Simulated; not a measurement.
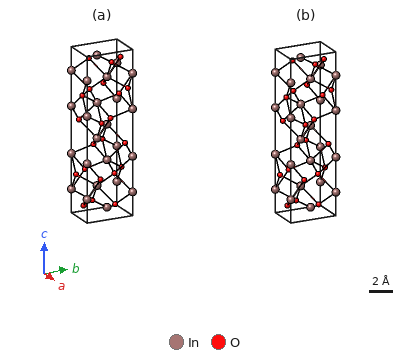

The structure of solid In2O3 (built on the corundum type) before (left) and after (right) a relaxation, at one scale.

Style: ball-and-stick. Shown: the conventional cell (3 times the calculation's cell), slightly off an axis. Lengths and directions refer to the drawn axes.

Theory: DFT, PBEsol, plane waves, PAW. Set-up: plane-wave cutoff 420 eV; k-point mesh 6 × 6 × 6; occupations fermi dirac; smearing width 0.02 eV; no spin polarisation; cell and atoms relaxed; force threshold 0.005 eV/Å.

Q: What changed between the two?

A: After 5 accepted moves (7 points after the start) the energy has fallen by 92.6 meV per cell of the calculation. Largest force component: 0.079 eV/Å at the start, 0.00012 eV/Å at the end. The pressure goes from −5.86 to −0.01 GPa. At 2 points the geometry stayed and the basis and grid were re-selected for the new cell (energy shift of 17.6 meV per cell of the calculation at most each time). No atom moves by more than 0.005 Å relative to the cell. The drawn cell changes as follows: a = b 5.576 → 5.512 Å (−1.1 %), c 14.756 → 14.537 Å (−1.5 %); the volume changes by −3.7 %. Some distances before and after: In–O 2.288 → 2.258 Å, In–O 2.156 → 2.131 Å. The space group stays R-3c (No. 167).

The PBEsol relaxation behind this (10 atoms in its input) needed 24 s on 4 threads of Arm Neoverse V2, with a peak memory of 0.58 GiB. Launch command: `dft run input.yaml --threads 4 --pin off --max-ram 7372MiB --backend cpu --events-out ev --progress --plain --runs-dir out`. The host was shared, so the time is rough. The program was a development build.
